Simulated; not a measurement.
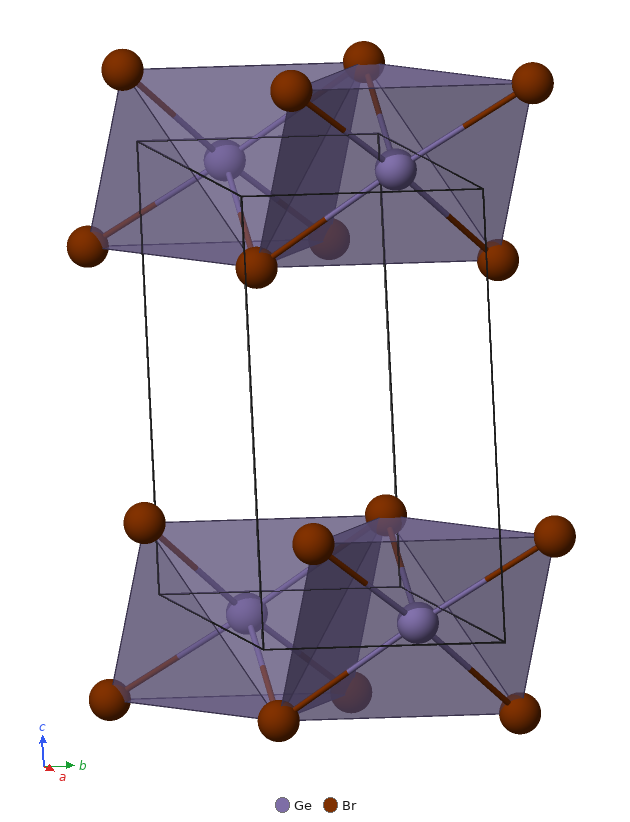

Shown here is a polyhedral view of the crystal, taken slightly off an axis. The frame is the conventional unit cell; atoms at its boundary are shown with their periodic copies. Some atoms of the next cells are drawn as well. Cell: a = 7.20 Å, b = 4.06 Å, c = 7.44 Å, α = 90.00°, β = 101.82°, γ = 90.00°.

The structure comes from a structure type filled with these elements by a generator (whether the compound takes this form wasn't checked). Earlier steps of the study may have refined or changed the cell and positions. It went into a calculation with the program.

**Describe the arrangement of the atoms.**

It has the composition GeBr₂. The structure has P2_1/m (No. 11) symmetry and a primitive monoclinic lattice. Cell content 2 Ge, 4 Br; Z = 2. With all contacts inside bonding distance counted, the coordination numbers are Ge 5 and Br 2 to 3 (mean 2.5).

The calculation used an electronic-structure code, DFT PBE, scalar-relativistic, plane waves, PAW, with plane waves up to 420 eV, k-points about 0.22 Å⁻¹ apart, Gaussian smearing of 0.02 eV, no spin polarisation.

**How large a gap does the method give, if there is one?**

A semiconductor at this level, with a gap of 2.26 eV, indirect.

**Predict the Bader charges.**

Ge +0.96 e; Br -0.48 e.

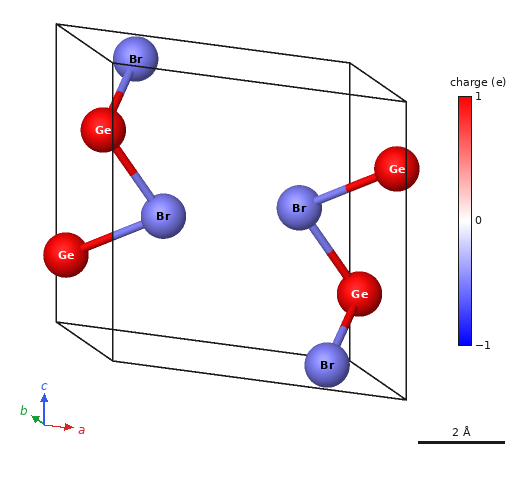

The atoms coloured by those charges. The run's cell of 6 atoms is drawn, so axes and origin can differ from the first picture.

**Is the structure in equilibrium?**

Yes. The largest force is 0.01 eV/Å. The pressure is 0.0 GPa, close to zero.

The PBE single point behind this (6 atoms in its input) took 3 min on one thread of Intel Xeon Platinum 8175M (Skylake/Cascade Lake), with a peak memory of 0.98 GiB. Command: `dft run input.yaml --threads 1 --pin off --max-ram 2048MiB --backend cpu --events-out ev --progress --plain --runs-dir out`. The host was shared, so the time is rough. The program was a development build.
